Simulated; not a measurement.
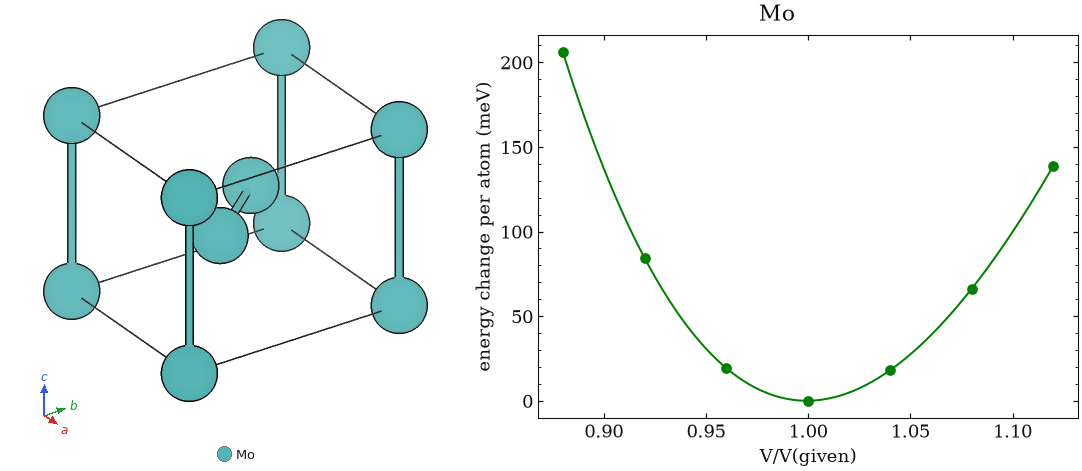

Plotted: energy change per atom against V/V(given) for Mo, space group P6/mmm (No. 191). The conventional cell is drawn beside the plot.

Structure:
```
CELL_PARAMETERS angstrom
4.69070 0.00000 0.00000
-2.34535 4.06226 0.00000
0.00000 0.00000 2.57523
ATOMIC_POSITIONS crystal
Mo 0.00000 0.00000 0.00000
Mo 0.33333 0.66667 0.50000
Mo 0.66667 0.33333 0.50000
```

How it was computed, with an electronic-structure code: plane-wave DFT, scalar-relativistic PAW made under PBE with cores redone for the functional, no dispersion; the given relaxed cell is scaled uniformly, energy at zero smearing counts from the unscaled cell, pressure at the given Fermi-Dirac smearing is positive in compression. Level: RPBE, no spin polarisation.

```tsv
setting	value
wave cutoff	420 eV
smearing width	0.1 eV
k mesh	9×9×14
```

V(given) is 16.36 Å³/atom.

This calculation gives: equilibrium volume 16.35 Å³/atom and bulk modulus 227 GPa.

Now the level changes from RPBE to BLYP, each curve being scaled from that level's own relaxed cell. How do these quantities change?

The equilibrium volume rises from 16.35 to 16.78 Å³/atom (+2.6 %) and the bulk modulus falls from 227 to 213 GPa (−6.2 %).

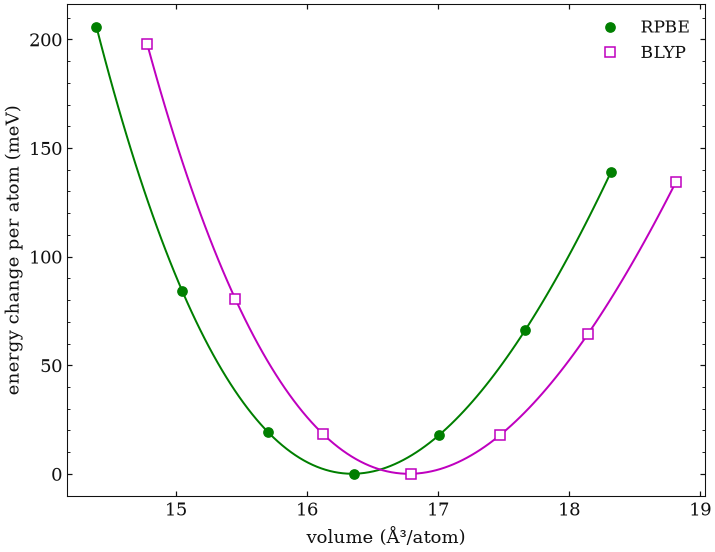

The two results together.

V0 and the bulk modulus come from third-order Birch–Murnaghan fits.

Wall times with 3 atoms in the input: RPBE equation of state (7 runs), 2.3 to 3.5 s each on 2 threads of Arm Neoverse V2; BLYP equation of state (7 runs), 2.7 to 4.4 s each on 2 threads (processor not recorded). The times give a sense of scale, and aren't a controlled comparison. Some hosts were shared with other jobs. The program was a development build.
